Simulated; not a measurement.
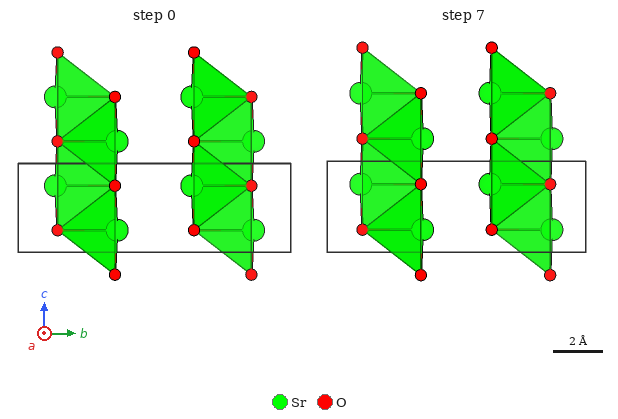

The structure of solid SrO (built on the TlCl-63 type type) before (left) and after (right) a relaxation, at one scale.

The picture is a polyhedral view of the conventional cell (2 times the calculation's cell), repeated 1 × 1 × 2 with one cell outlined, seen along the a axis. Lengths and directions refer to the drawn axes.

Computed with DFT, r2SCAN+rVV10, plane waves, PAW.

Input file:
```yaml
crystal:
  lattice:
    - [1.7232783571, -5.5969277382, 0.0]
    - [1.7232783571, 5.5969277382, 0.0]
    - [0.0, 0.0, 3.6465880804]
  atoms:
    - { symbol: Sr, position: [0.3631874934, 0.6368125066, 0.75] }
    - { symbol: Sr, position: [0.6368125066, 0.3631874934, 0.25] }
    - { symbol: O, position: [0.8550587178, 0.1449412822, 0.25] }
    - { symbol: O, position: [0.1449412822, 0.8550587178, 0.75] }
kpoints:
  mp_grid: { grid: [8, 8, 6] }
hamiltonian:
  xc: r2scan
  dispersion: rvv10
scf:
  occupations: { method: fermi_dirac, width: 0.03 }
relax:
  f_tol: 0.01
  cell: {}
  max_steps: 120
output:
  write_density: true
  write_potential: true
  elf: true
  volumetric_format: npy
```

Run as
```bash
dft run input.yaml --threads 2 --pin off --max-ram 2211MiB --backend cpu --events-out ev --progress --plain --runs-dir out
```

Describe what moved and what it gained.

Answer. The energy falls by 5.9 meV per atom in 5 accepted moves (7 points after the start). Largest force component: 0.18 eV/Å at the start, 0.00049 eV/Å at the end. Pressure: 0.92 GPa at the start and 0.01 GPa at the end. The line search rejected the trial step at point 1 of the run, counted from 0. At 1 point the geometry stayed and the basis and grid were re-selected for the new cell (energy shift of 0.2 meV per atom at most each time). The largest moves relative to the cell, 0.084 Å, are those of O3 and O4. O4 goes along +b. By element the largest moves are O 0.084 Å, Sr 0.069 Å. The drawn cell changes as follows: a 3.447 → 3.407 Å (−1.1 %), b 11.194 → 10.605 Å (−5.3 %), c 3.647 → 3.733 Å (+2.4 %); the volume changes by −4.1 %. Among the contacts that change: Sr1–Sr2 3.565 → 3.335 Å, Sr1–Sr1 3.447 → 3.407 Å, Sr1–O4 2.443 → 2.467 Å, Sr1–O3 2.510 → 2.528 Å. Among the angles between lasting bonds that change: O4–Sr2–O4 93.2° → 95.2°, Sr2–O4–Sr2 93.2° → 95.2°. The space group stays Cmcm (No. 63). The run took 87 s on 2 threads of Arm Neoverse V2, with other jobs on the host, peak memory 0.78 GiB.
